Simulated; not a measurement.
## Single-point calculation, with input and output: Ge$_{2}$HSe$_{2}$

The run: single-point calculation of Ge$_{2}$HSe$_{2}$ (10 atoms in the cell). Method and program: DFT, PBE, plane waves, PAW, no spin polarisation.

Figures and captions count atoms from 1; the log counts them from 0 in places.

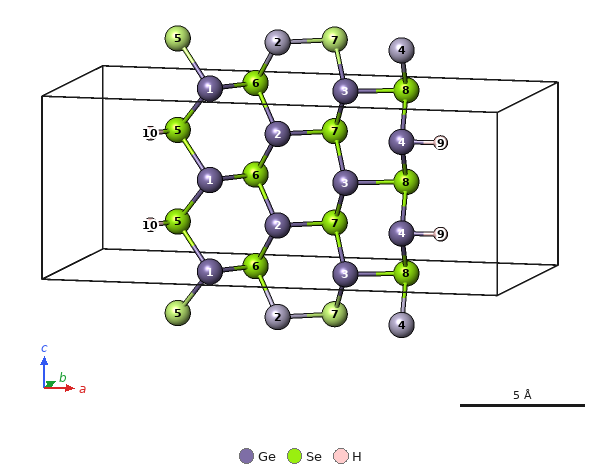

*The structure (ball-and-stick view of the 2 repeat of the cell, with the vacuum cut short, seen slightly off an axis; neighbours outside the cell are drawn fainter; atoms are numbered from 1 in the order of the input). An atom can appear more than once, as a periodic image.*

## Key numbers

| quantity | value |
| --- | --- |
| outcome | converged |
| electrons treated | 122 |
| free energy | −39088.4287 eV |
| Fermi energy | −2.261 eV |
| gap on the k-point mesh | 1.43 eV |
| largest force (length of the vector) | 0.006 eV/Å |
| hardware | 4 threads of Intel Xeon @ 2.90GHz (Ice Lake), 32 GiB of memory available, shared host |
| wall time | 21 s (CPU time 73 s) |
| peak memory | 1.7 GiB |

## Remarks

Settings chosen away from the usual ones: scf.lower_state_search set to light; scf.occupations.width removed; scf.occupations.method set to tetrahedron_uncorrected (from gaussian).

## Input file
```yaml
crystal:
  lattice:
    - [22.1, 0.0, 0.0]
    - [0.0, 10.7, 0.0]
    - [0.0, 0.0, 3.7468689577]
  atoms:
    - { symbol: Ge, position: [0.3369240471, 0.4294609395, 0.0] }
    - { symbol: Ge, position: [0.4560396317, 0.5041474774, 0.5] }
    - { symbol: Ge, position: [0.5870538385, 0.4868643171, 0.0] }
    - { symbol: Ge, position: [0.7041587564, 0.4070521387, 0.5] }
    - { symbol: Se, position: [0.2646093241, 0.5160769874, 0.5] }
    - { symbol: Se, position: [0.3983429446, 0.6248682393, 0.0] }
    - { symbol: Se, position: [0.5470559889, 0.6381703031, 0.5] }
    - { symbol: Se, position: [0.6918350092, 0.5711016871, 0.0] }
    - { symbol: H, position: [0.7759073021, 0.4259140687, 0.5] }
    - { symbol: H, position: [0.227600989, 0.4000260935, 0.5] }
basis:
  ecutwfc: 420
kpoints:
  mp_grid: { grid: [1, 1, 15] }
hamiltonian:
  xc: pbe
scf:
  occupations: { method: tetrahedron_uncorrected }
  lower_state_search: light
output:
  forces: true
  eigenvalues: true
  stress: true
```

Command:
```bash
dft run input.yaml --threads 4 --pin off --max-ram 11264MiB --backend cpu --events-out ev --progress --plain --runs-dir out
```

## Log
```
Engine: dft, x86_64-unknown-linux-gnu
Pseudopotentials: kind: paw
Pseudopotential: Ge, paw, valence charge 14, recommended cutoff 420 eV (normal), Ge.paw
Pseudopotential: Se, paw, valence charge 16, recommended cutoff 420 eV (normal), Se.paw
Pseudopotential: H, paw, valence charge 1, recommended cutoff 420 eV (normal), H.paw
Functional definition: PBE
  parameter kappa = 0.804
  parameter beta = 0.06672455060314922
  exchange = pbe_x(kappa = kappa, mu = beta*pi^2/3)
  correlation = pbe_c(beta = beta)
Crystal: 10 atoms, lattice volume = 886.022 Å³
Basis set: ecut = 420 eV, 17299 PW (Γ), exchange–correlation on 300×144×54 points (8 copies of the dense FFT grid, shifted against one another)
Bands: 74, of which v1, the nominal top of the filled ones, is band 61 counted from 1 (60 counted from 0)
Symmetry: 2 space group operations
Space group: Pm (ITA 6), of the structure as read, at distance tolerance 9.6e-5 Å
k-points: 8 of 15
Non-local potential: Ge, projectors of the file, l = 0: 2, l = 1: 2, l = 2: 3, l = 3: 1
Non-local potential: Se, projectors of the file, l = 0: 2, l = 1: 2, l = 2: 3, l = 3: 1
Non-local potential: H, projectors of the file, l = 0: 2, l = 1: 1
PAW form: soft (Blöchl's): semilocal exchange-correlation on the pseudo side does not see the compensation charge
PAW one-centre angular grid: Ge, 590 points (default); XC on 64 Gauss nodes
PAW one-centre angular grid: Se, 590 points (default); XC on 64 Gauss nodes
PAW one-centre angular grid: H, 110 points (default); XC on 64 Gauss nodes
Initial density: superposition of atomic densities (neutral atoms: chi_scale 0, normalization atom), corrected by the library's trained network
Initial wavefunctions: pseudopotential atomic-orbital guess
Functional: x = pbe(κ = 0.804, μ = 0.2195149727645171), c = pbe(β = 0.06672455060314922)
SCF iter   1: F=—  HF=-39088.532392 eV  |F-HF|=—  |Δ(HF+E_count)|=         —  Δρ=1.83e-3  dr2=4.16e-1  ethr=1.77e-3  ⟨swp⟩=7.0  Hψ=2279  notcnv=0  defer=6
preconditioner: auto → Resta (q_TF=auto, 1.961 Å⁻¹)  ε∞=1.8  [insulator: Δε(μ)=2.230 eV  Ē_g=8.934 eV  n_scr=108 (ndim 8)  ℏωp=8.1 eV  f_vac=0.702  ε∞_Penn≈1.8  vacuum switching on, ρ_ref=5.8e-3 e/Å³]
SCF iter   2: F=—  HF=-39088.437783 eV  |F-HF|=—  |Δ(HF+E_count)|=   9.46e-2  Δρ=2.10e-3  dr2=1.39e-1  ethr=3.41e-4  ⟨swp⟩=3.1  Hψ=871  notcnv=0  defer=47
SCF iter   3: F=—  HF=-39088.424506 eV  |F-HF|=—  |Δ(HF+E_count)|=   1.33e-2  Δρ=8.08e-4  dr2=1.25e-2  ethr=1.14e-4  ⟨swp⟩=3.0  Hψ=856  notcnv=0  defer=43
SCF iter   4: F=—  HF=-39088.427821 eV  |F-HF|=—  |Δ(HF+E_count)|=   3.31e-3  Δρ=4.29e-4  dr2=4.77e-3  ethr=1.02e-5  ⟨swp⟩=3.0  Hψ=806  notcnv=0  defer=43
SCF iter   5: F=—  HF=-39088.428639 eV  |F-HF|=—  |Δ(HF+E_count)|=   8.19e-4  Δρ=1.39e-4  dr2=3.04e-4  ethr=3.91e-6  ⟨swp⟩=3.1  Hψ=752  notcnv=0  defer=43
SCF iter   6: F=—  HF=-39088.428813 eV  |F-HF|=—  |Δ(HF+E_count)|=   1.74e-4  Δρ=6.42e-5  dr2=8.77e-5  ethr=2.49e-7  ⟨swp⟩=3.0  Hψ=785  notcnv=0  defer=43
SCF iter   7: F=—  HF=-39088.428673 eV  |F-HF|=—  |Δ(HF+E_count)|=   1.41e-4  Δρ=2.53e-5  dr2=9.04e-6  ethr=7.19e-8  ⟨swp⟩=3.1  Hψ=811  notcnv=0  defer=43
SCF iter   8: F=—  HF=-39088.428670 eV  |F-HF|=—  |Δ(HF+E_count)|=   2.56e-6  Δρ=1.06e-5  dr2=1.11e-6  ethr=7.41e-9  ⟨swp⟩=3.8  Hψ=843  notcnv=0  defer=43
SCF iter   9: F=—  HF=-39088.428672 eV  |F-HF|=—  |Δ(HF+E_count)|=   2.17e-6  Δρ=3.95e-6  dr2=1.93e-7  ethr=9.13e-10  ⟨swp⟩=4.0  Hψ=871  notcnv=0  defer=43
SCF iter  10: F=-39088.428673 eV  HF=-39088.428673 eV  |F-HF|=9.71e-8  |Δ(HF+E_count)|=   4.28e-7  Δρ=1.29e-6  dr2=3.40e-8  ethr=8.20e-11  ⟨swp⟩=11.0  Hψ=2288  notcnv=0
SCF 1 converged in 10 iterations: F = -39088.428673 eV  dr2 = 3.40e-8
  greatest PAW one-centre occupation: 1.000 electrons in one spin orbital (limit 2), on the Se atom at site 4 (counted from 0), in its partial waves of l = 2
```

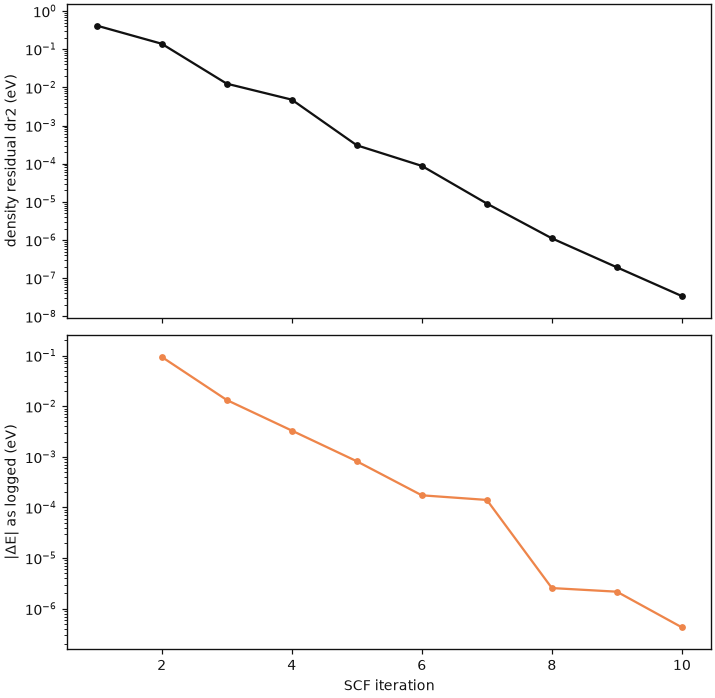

*Convergence of the self-consistent field: density residual dr2 and size of the energy change against the SCF iteration.*

The residual falls at every step.

```
SCF converged after 10 iterations
Free energy (F): -39088.428673 eV
Harris-Foulkes:  -39088.428673 eV  (|F-HF|=9.71e-8)
Internal energy: -39088.428673 eV  (E = F + TS)
E sigma→0 (E₀):  -39088.428673 eV
Fermi energy:    -2.261195 eV
--- Per-component energies (eV) ---
  E_band       = -3352.703713
  E_kinetic    = 933.617485
  E_local      = -68274.539626  (includes V_loc(G=0)·N_el)
  E_nonlocal   = -719.205305
  E_hartree    = 32860.794541
  E_xc         = -731.827905
  E_vxc        = -666.036940  (∫ρ·V_xc dr)
  E_paw        = -15709.835529  (= ΣΔE_a)
  E_vpaw       = -348.117604  (= ΣTr[D̂ρ^β])
  E_aug_tail   = -0.003468  (compensation charges beyond the density's cutoff)
  E_ewald      = 12552.571135
  E_smearing   = -0.000000  (= −TS)
  E_closure    = -0.000000  (closes the sum)
  Σ components = -39088.428673   (vs F -39088.428673, Δ=0.00e0)
--- Forces (eV/Å), atoms counted from 1 ---
  atom   1  Ge     0.00075099    -0.00156797     0.00000000
  atom   2  Ge    -0.00053532    -0.00116302     0.00000000
  atom   3  Ge     0.00311617    -0.00037268     0.00000000
  atom   4  Ge     0.00183270     0.00015223     0.00000000
  atom   5  Se    -0.00462182    -0.00434813     0.00000000
  atom   6  Se    -0.00014108     0.00050018     0.00000000
  atom   7  Se     0.00023458     0.00265460     0.00000000
  atom   8  Se    -0.00239241    -0.00067804     0.00000000
  atom   9  H     -0.00248470     0.00007898     0.00000000
  atom  10  H      0.00423087     0.00470720     0.00000000
  max |Σ_I F_I| component: 3.66e-5 eV/Å
--- Stress (GPa, compression-positive) ---
       -0.014129       0.000325       0.000000
        0.000325      -0.005279       0.000000
        0.000000       0.000000       0.002335
  P = ⅓ Tr σ = -0.0057 GPa (-0.057 kbar)
--- Band table (eV; the first three rows and the last of 8) ---
  k-point 0: bands = ["-50.6464", "-50.6010", "-50.5861", "-50.4848", "-50.4824", "-49.8033", "-49.7972", "-49.7795", "-49.7652", "-49.7603", "-49.2944", "-49.2794", "-49.2653", "-49.2236", "-49.2205", "-48.9944", "-48.9892", "-48.9645", "-48.9545", "-48.9471", "-27.0720", "-27.0711", "-27.0069", "-27.0056", "-26.9831", "-26.6134", "-26.6124", "-26.5429", "-26.5389", "-26.5158", "-26.0695", "-26.0684", "-26.0073", "-25.9995", "-25.9787", "-25.4209", "-25.4163", "-25.2756", "-25.2736", "-25.2428", "-16.7014", "-15.8009", "-15.2322", "-14.6133", "-10.2573", "-9.5883", "-9.0988", "-8.9766", "-7.9222", "-5.8128", "-5.2639", "-4.7166", "-4.4088", "-4.0059", "-3.9108", "-3.5278", "-3.3855", "-3.0851", "-2.8590", "-2.7731", "-2.3426", "-0.8302", "-0.4803", "0.3092", "0.3618", "0.5480", "0.9601", "1.1662", "1.7576", "1.9061", "2.1425", "2.1807", "2.4158", "2.4359"]
  k-point 1: bands = ["-50.6464", "-50.6010", "-50.5861", "-50.4848", "-50.4824", "-49.8033", "-49.7972", "-49.7795", "-49.7652", "-49.7603", "-49.2944", "-49.2794", "-49.2653", "-49.2236", "-49.2205", "-48.9944", "-48.9892", "-48.9645", "-48.9545", "-48.9471", "-27.0719", "-27.0711", "-27.0069", "-27.0058", "-26.9830", "-26.6139", "-26.6119", "-26.5429", "-26.5390", "-26.5157", "-26.0693", "-26.0685", "-26.0073", "-25.9997", "-25.9785", "-25.4213", "-25.4158", "-25.2755", "-25.2737", "-25.2427", "-16.6776", "-15.7758", "-15.2076", "-14.5947", "-10.2490", "-9.5862", "-9.1008", "-8.9793", "-7.9166", "-5.7949", "-5.2782", "-4.9243", "-4.5064", "-4.1849", "-3.8507", "-3.7977", "-3.3086", "-3.1214", "-3.0384", "-2.7131", "-2.3006", "-0.6424", "-0.2706", "0.3700", "0.5223", "0.7277", "0.9144", "0.9985", "1.5793", "1.9653", "2.0264", "2.2118", "2.4382", "2.5073"]
  k-point 2: bands = ["-50.6464", "-50.6011", "-50.5861", "-50.4848", "-50.4823", "-49.8033", "-49.7972", "-49.7795", "-49.7652", "-49.7602", "-49.2944", "-49.2794", "-49.2653", "-49.2236", "-49.2205", "-48.9944", "-48.9892", "-48.9645", "-48.9545", "-48.9471", "-27.0724", "-27.0702", "-27.0068", "-27.0061", "-26.9828", "-26.6148", "-26.6107", "-26.5428", "-26.5394", "-26.5154", "-26.0698", "-26.0678", "-26.0072", "-26.0001", "-25.9782", "-25.4224", "-25.4146", "-25.2753", "-25.2741", "-25.2425", "-16.6087", "-15.7024", "-15.1361", "-14.5420", "-10.2290", "-9.5879", "-9.1175", "-8.9895", "-7.9042", "-5.7593", "-5.5182", "-5.0893", "-4.9003", "-4.4121", "-4.2980", "-3.7855", "-3.4678", "-3.2265", "-3.1267", "-2.6671", "-2.2612", "-0.2928", "0.1369", "0.3547", "0.5065", "0.7901", "1.0045", "1.2731", "1.3985", "1.7097", "2.0522", "2.2520", "2.5806", "2.6382"]
  k-point 7: bands = ["-50.6462", "-50.6012", "-50.5861", "-50.4849", "-50.4819", "-49.8030", "-49.7973", "-49.7795", "-49.7653", "-49.7599", "-49.2942", "-49.2796", "-49.2653", "-49.2237", "-49.2201", "-48.9940", "-48.9893", "-48.9645", "-48.9547", "-48.9468", "-27.0777", "-27.0630", "-27.0091", "-27.0060", "-26.9807", "-26.6205", "-26.6034", "-26.5423", "-26.5419", "-26.5131", "-26.0749", "-26.0608", "-26.0065", "-26.0031", "-25.9758", "-25.4289", "-25.4071", "-25.2769", "-25.2736", "-25.2404", "-16.0506", "-15.0787", "-14.5409", "-14.2228", "-10.3296", "-10.0324", "-9.6340", "-9.4052", "-7.8679", "-6.2375", "-6.0634", "-5.6319", "-5.4934", "-5.2010", "-4.8816", "-4.1825", "-4.0990", "-4.0744", "-3.5825", "-3.1247", "-2.7490", "-0.5573", "-0.1864", "0.5660", "0.6559", "0.7946", "0.9068", "1.0820", "1.7319", "1.8359", "2.0361", "2.5179", "2.7899", "3.5712"]
```
